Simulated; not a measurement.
System: Zr, space group Pm-3m (No. 221).

Structure:
```
CELL_PARAMETERS angstrom
2.83167 0.00000 0.00000
0.00000 2.83167 0.00000
0.00000 0.00000 2.83167
ATOMIC_POSITIONS crystal
Zr 0.00000 0.00000 0.00000
```

One of the inputs:
```
crystal:
  lattice:
    - [2.7933989901, 0.0, 0.0]
    - [0.0, 2.7933989901, 0.0]
    - [0.0, 0.0, 2.7933989901]
  atoms:
    - { symbol: Zr, position: [0.0, 0.0, 0.0] }
hamiltonian:
  xc: lda
  pseudopotentials:
    kind: paw
    paw:
      Zr: "pseudopotentials/Zr.paw"
basis:
  ecutwfc: 420
  fft_grid_basis: typed
kpoints:
  mp_grid: { grid: [13, 13, 13], shift: [0, 0, 0] }
magnetization:
  spin_polarized: false
scf:
  occupations: { method: fermi_dirac, width: 0.1 }
  lower_state_search: "off"
output:
  stress: true
```

Computed with an electronic-structure code: plane-wave DFT, scalar-relativistic PAW made under PBE with cores redone for the functional, no dispersion; the given relaxed cell is scaled uniformly, energy at zero smearing counts from the unscaled cell, pressure at the given Fermi-Dirac smearing is positive in compression. Level: LDA, no spin polarisation.

- wave cutoff: 420 eV
- smearing width: 0.1 eV
- k mesh: 13×13×13

V(given) is 22.71 Å³/atom.

What does the calculation give for the energy change per atom and pressure against V/V(given)? The V/V(given) takes the values 0.88, 0.92, 0.96, 1.00, 1.04, 1.08, 1.12.

A third-order Birch–Murnaghan fit gives V0 = 22.88 Å³/atom, B0 = 77.9 GPa and B′ = 3.2. The energy change per atom is 107 meV at V/V(given) 0.88 and 59 meV at 1.12; the lowest computed point is at V/V(given) 1.00 (0 meV), in a single well. The pressure falls from 13.49 GPa at V/V(given) 0.88 to −6.89 GPa at 1.12, and changes sign near 1.01.

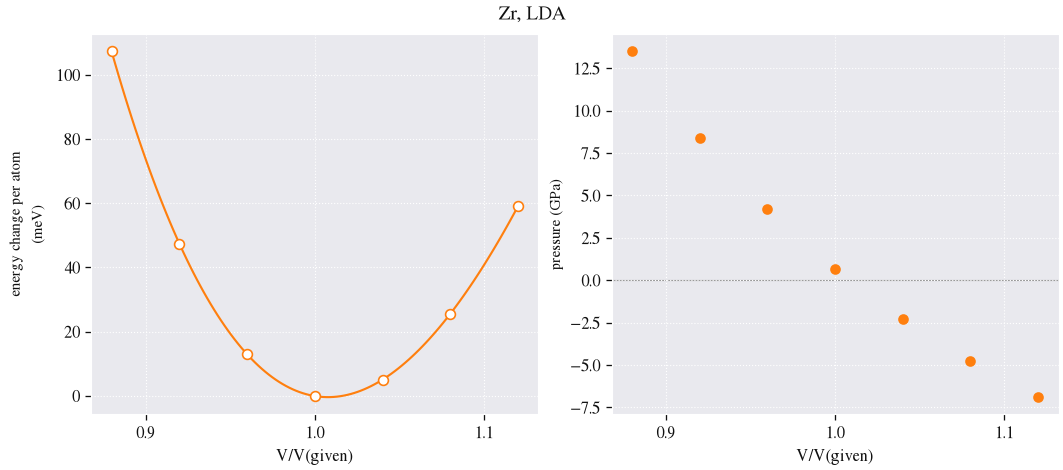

Time and hardware: 7 timed runs behind this needed 0.69 to 0.95 s of wall time each (median 0.71 s), on 2 threads of Arm Neoverse V1. The hosts were shared with other jobs. The program was a development build.
